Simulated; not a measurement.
**ZnSe: density-of-states calculation (part 2 of 2)**

ZnSe (disordered cell, 16 atoms in the cell); DFT r2SCAN, scalar-relativistic, plane waves, PAW, no spin polarisation; cutoff 500 eV, 3×4×4 k-mesh, Gaussian smearing of 0.1 eV. It belongs to a series of runs on one base structure; here: atoms packed at random at 1.16 times the crystal's volume, relaxed in part.

Geometry of the input (Å; fractional positions):
```
7.1274  0.0455  0.0864
0.0417  7.2430  0.1428
0.0803  0.1288  7.1188
Zn 0.7835  0.8368  0.3059
Zn 0.4888  0.0712  0.5703
Zn 0.9808  0.0523  0.8049
Zn 0.2559  0.3503  0.1446
Zn 0.2056  0.8261  0.3081
Zn 0.8609  0.3545  0.3538
Zn 0.2737  0.4239  0.6482
Zn 0.5043  0.7034  0.8556
Se 0.7445  0.8639  0.6492
Se 0.0029  0.0956  0.1584
Se 0.2368  0.8596  0.6541
Se 0.0035  0.6005  0.1575
Se 0.9533  0.3626  0.6739
Se 0.4986  0.8770  0.1395
Se 0.4841  0.3696  0.8951
Se 0.4913  0.3566  0.3900
```

Output, continued
```
  k-point 1: bands = ["-41.4328", "-41.4279", "-41.4027", "-41.3992", "-41.3918", "-41.3357", "-41.3343", "-41.3309", "-41.3248", "-41.3196", "-41.3194", "-41.3146", "-41.3028", "-41.2939", "-41.2921", "-41.2892", "-41.2869", "-41.2863", "-41.2817", "-41.2665", "-41.1607", "-41.1529", "-41.1088", "-41.0962", "-41.0823", "-40.9680", "-40.9631", "-40.9217", "-40.9179", "-40.9155", "-40.9097", "-40.9070", "-40.8947", "-40.8901", "-40.8888", "-40.8828", "-40.8779", "-40.8091", "-40.7983", "-40.7775", "-7.2707", "-6.8118", "-6.6572", "-6.3093", "-6.2841", "-6.1979", "-6.1058", "-5.9861", "-0.6652", "-0.5794", "-0.5445", "-0.5026", "-0.4849", "-0.4535", "-0.4460", "-0.4233", "-0.4059", "-0.3965", "-0.3688", "-0.3480", "-0.3252", "-0.3013", "-0.2963", "-0.2674", "-0.2565", "-0.2422", "-0.2212", "-0.2102", "-0.2060", "-0.1856", "-0.1719", "-0.1536", "-0.1419", "-0.1213", "-0.1104", "-0.0979", "-0.0914", "-0.0707", "-0.0564", "-0.0481", "-0.0346", "-0.0158", "0.0042", "0.0289", "0.0526", "0.0823", "0.1162", "0.1496", "1.0899", "1.3205", "1.5330", "1.7446", "1.8803", "2.2718", "2.7212", "3.4074", "3.5198", "3.7597", "3.8600", "4.0564", "4.2374", "4.5573", "4.6760", "4.8991", "5.1216", "5.2724", "5.3900", "5.5569", "5.6077", "5.8271", "6.2816", "6.3653", "8.7858", "9.0993", "9.6281", "9.9696", "10.2226", "10.4213", "10.7814", "11.0457"]
  k-point 2: bands = ["-41.4328", "-41.4279", "-41.4027", "-41.3992", "-41.3918", "-41.3357", "-41.3343", "-41.3309", "-41.3248", "-41.3196", "-41.3194", "-41.3146", "-41.3028", "-41.2939", "-41.2921", "-41.2892", "-41.2869", "-41.2863", "-41.2817", "-41.2665", "-41.1607", "-41.1529", "-41.1088", "-41.0962", "-41.0823", "-40.9680", "-40.9631", "-40.9217", "-40.9179", "-40.9155", "-40.9097", "-40.9070", "-40.8947", "-40.8901", "-40.8888", "-40.8828", "-40.8779", "-40.8091", "-40.7983", "-40.7775", "-7.1192", "-6.9617", "-6.5976", "-6.3678", "-6.2826", "-6.2080", "-6.1006", "-6.0249", "-0.6620", "-0.5808", "-0.5604", "-0.5098", "-0.4907", "-0.4522", "-0.4416", "-0.4240", "-0.4237", "-0.3989", "-0.3715", "-0.3503", "-0.3100", "-0.3025", "-0.2903", "-0.2845", "-0.2625", "-0.2360", "-0.2266", "-0.2113", "-0.2057", "-0.1934", "-0.1713", "-0.1537", "-0.1332", "-0.1273", "-0.1005", "-0.0977", "-0.0950", "-0.0766", "-0.0601", "-0.0474", "-0.0457", "-0.0223", "0.0056", "0.0384", "0.0626", "0.0861", "0.1096", "0.1313", "1.1333", "1.3398", "1.3914", "1.8219", "2.1834", "2.6327", "2.9198", "3.1279", "3.4566", "3.7977", "4.0151", "4.0928", "4.3701", "4.4576", "4.5688", "4.6410", "4.6678", "5.1979", "5.5117", "5.5260", "5.6667", "5.8183", "6.2398", "6.2941", "9.0990", "9.2273", "9.4291", "9.6682", "10.0103", "10.4453", "10.7073", "10.7754"]
  k-point 25: bands = ["-41.4328", "-41.4279", "-41.4027", "-41.3992", "-41.3918", "-41.3357", "-41.3343", "-41.3309", "-41.3248", "-41.3196", "-41.3194", "-41.3146", "-41.3028", "-41.2939", "-41.2921", "-41.2891", "-41.2869", "-41.2864", "-41.2817", "-41.2665", "-41.1607", "-41.1529", "-41.1088", "-41.0962", "-41.0823", "-40.9680", "-40.9631", "-40.9217", "-40.9179", "-40.9155", "-40.9097", "-40.9070", "-40.8947", "-40.8901", "-40.8888", "-40.8828", "-40.8779", "-40.8091", "-40.7983", "-40.7775", "-7.0503", "-6.7815", "-6.6755", "-6.4695", "-6.3185", "-6.2568", "-6.1473", "-6.0334", "-0.6235", "-0.5911", "-0.5539", "-0.5289", "-0.5030", "-0.4653", "-0.4583", "-0.4156", "-0.4052", "-0.3878", "-0.3607", "-0.3395", "-0.3215", "-0.3096", "-0.2890", "-0.2833", "-0.2692", "-0.2511", "-0.2329", "-0.2220", "-0.1994", "-0.1933", "-0.1763", "-0.1631", "-0.1458", "-0.1341", "-0.1146", "-0.1026", "-0.0850", "-0.0787", "-0.0681", "-0.0540", "-0.0325", "-0.0202", "-0.0124", "0.0050", "0.0417", "0.0572", "0.0960", "0.1386", "1.3782", "1.5596", "1.8431", "1.9402", "2.2469", "2.3667", "2.8750", "3.1524", "3.5228", "3.7533", "3.9493", "4.0825", "4.2778", "4.4953", "4.5683", "4.8082", "4.9545", "5.0844", "5.1158", "5.2402", "5.5612", "5.6021", "5.8114", "6.0110", "8.9811", "9.4058", "9.5978", "9.8431", "10.2439", "10.4146", "10.7857", "11.0289"]
--- Löwdin populations: 16 sites ---
  site symbol       q [e]
     0     Zn     10.7559
     1     Zn     10.7945
     2     Zn     10.7367
     3     Zn     10.7485
     4     Zn     10.7640
     5     Zn     10.7530
     6     Zn     10.7850
     7     Zn     10.7526
     8     Se     17.0334
     9     Se     17.0928
    10     Se     17.0709
    11     Se     17.0581
    12     Se     16.9841
    13     Se     17.0809
    14     Se     16.9883
    15     Se     17.0314
  spilling = 0.007009 (of n_electrons = 224.000000)
```

File populations.tsv
```
# site	symbol	l	j	q
# orbitals = lowdin
# n_electrons = 224.000000
# spilling = 0.007009
0	Zn	0_4S	-	0.773995
0	Zn	2_3D	-	9.981871
1	Zn	0_4S	-	0.816067
1	Zn	2_3D	-	9.978394
2	Zn	0_4S	-	0.753171
2	Zn	2_3D	-	9.983533
3	Zn	0_4S	-	0.766178
3	Zn	2_3D	-	9.982296
4	Zn	0_4S	-	0.782155
4	Zn	2_3D	-	9.981820
5	Zn	0_4S	-	0.769796
5	Zn	2_3D	-	9.983196
6	Zn	0_4S	-	0.808952
6	Zn	2_3D	-	9.976032
7	Zn	0_4S	-	0.770579
7	Zn	2_3D	-	9.982039
8	Se	0_4S	-	1.893038
8	Se	1_4P	-	5.140537
8	Se	2_3D	-	9.999864
9	Se	0_4S	-	1.903095
9	Se	1_4P	-	5.189817
9	Se	2_3D	-	9.999871
10	Se	0_4S	-	1.902700
10	Se	1_4P	-	5.168347
10	Se	2_3D	-	9.999866
11	Se	0_4S	-	1.909410
11	Se	1_4P	-	5.148819
11	Se	2_3D	-	9.999862
12	Se	0_4S	-	1.897821
12	Se	1_4P	-	5.086442
12	Se	2_3D	-	9.999861
13	Se	0_4S	-	1.894695
13	Se	1_4P	-	5.186297
13	Se	2_3D	-	9.999872
14	Se	0_4S	-	1.912152
14	Se	1_4P	-	5.076272
14	Se	2_3D	-	9.999858
15	Se	0_4S	-	1.895235
15	Se	1_4P	-	5.136292
15	Se	2_3D	-	9.999863
```

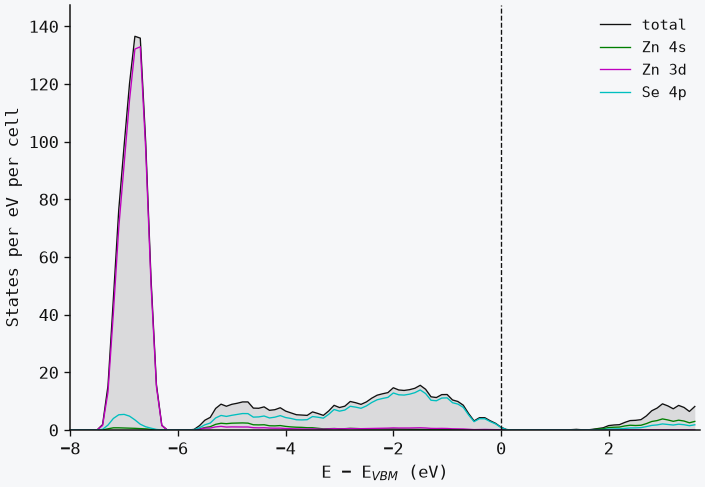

*Density of states (projected on Löwdin-orthogonalised atomic shells), with energies from the valence-band top.*

There is a gap of 1.40 eV on the k-point mesh.

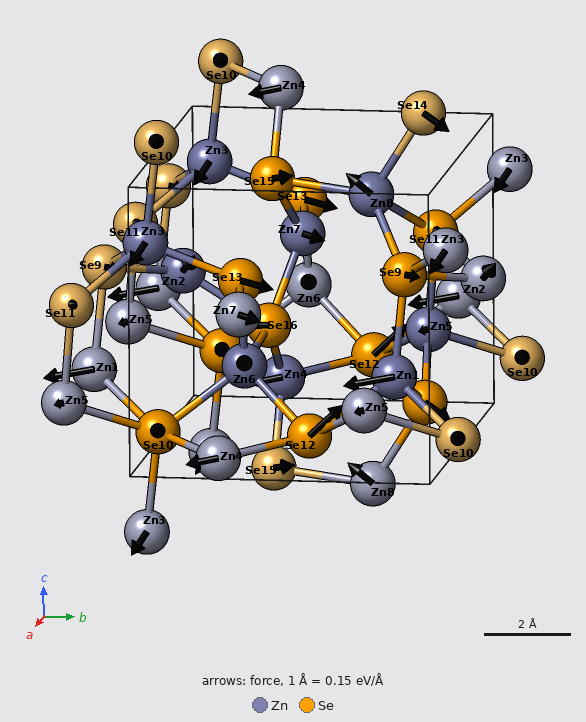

*Forces on the atoms as black arrows (ball-and-stick view of the cell of the calculation, seen slightly off an axis; neighbours outside the cell are drawn fainter; atoms are numbered from 1 in the order of the input).*

The largest act on Zn1 (0.19 eV/Å); Se12 (0.16 eV/Å); Se13 (0.12 eV/Å); Zn4, Zn8 (0.12 eV/Å), among others. The geometry is not a stationary point of this energy.

Summary

| quantity | value |
| --- | --- |
| outcome | converged |
| electrons treated | 224 |
| free energy | −70440.6426 eV |
| Fermi energy | 7.303 eV |
| gap on the k-point mesh | 1.40 eV |
| pressure | 0.03 GPa |
| largest force (length of the vector) | 0.192 eV/Å |
| wall time | 79 s (CPU time 2.6 min) |
| peak memory | 2.1 GiB |

Hardware: 2 threads of Intel Xeon 6975P-C (Granite Rapids). The host was shared with other jobs. The program was a development build.
